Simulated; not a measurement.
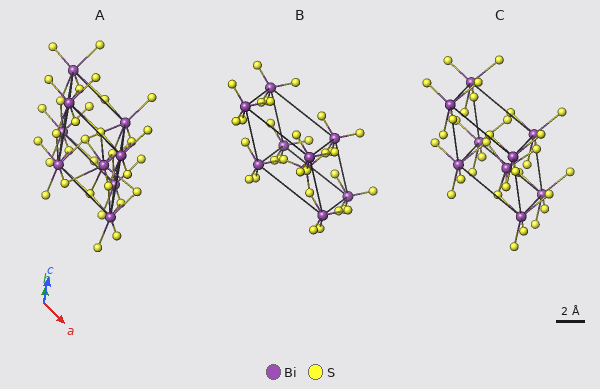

3 geometries from one relaxation of solid BiS$_{2}$ (built on the SiO2-122 type type), in shuffled order. The picture is a ball-and-stick view of the cell of the calculation, seen slightly off an axis.

All numbers below come from DFT, PBEsol, plane waves, PAW. (plane-wave cutoff 420 eV; k-point mesh 6 × 6 × 6; occupations fermi dirac; smearing width 0.03 eV; no spin polarisation; cell and atoms relaxed; force threshold 0.01 eV/Å; at most 120 steps)

Q: Order the frames from highest to lowest energy.

A: B, C, A. They are steps 0, 11, 30, at +41.170 eV per cell of the calculation, +1.322 eV per cell of the calculation relative to the last. The energy falls by 41.170 eV per cell of the calculation in 26 accepted moves (30 points after the start). Largest force component: 13 eV/Å at the start, 0.0011 eV/Å at the end. Pressure: 129.07 GPa at the start and 0.01 GPa at the end. The line search rejected the trial steps at points 16, 21 of the run, counted from 0. The SCF was repeated twice at an unchanged geometry on a basis and grid sized afresh for the cell, which shifted the energy by 0.103 eV per cell of the calculation at most. The largest moves relative to the cell, 1.27 Å, are those of S atoms. Bi stays in place. The volume changes by −5.8 %, with a = b = c 5.997 → 5.766 Å (−3.9 %), α 121.4° → 102.8°, β 121.4° → 102.8°, γ 87.6° → 123.8°. Near-neighbour distances that change, for instance: S–S 4.689 → 2.734 Å, Bi–S 4.278 → 3.170 Å, Bi–S 1.910 → 2.747 Å. Bond angles that change, for instance: Bi–S–Bi 145.4° → 88.8°, S–Bi–S 110.9° → 151.4°, S–Bi–S 108.7° → 93.5°. The space group stays I-42d (No. 122).

Cost: the PBEsol relaxation behind this (6 atoms in its input) took 3.3 min (wall time) on 2 threads of Intel Xeon at 2.7 GHz, with a peak memory of 0.51 GiB. The command was `dft run input.yaml --threads 2 --pin off --max-ram 2211MiB --backend cpu --events-out ev --progress --plain --runs-dir out`. The host was shared, so the time is rough. The program was a development build.
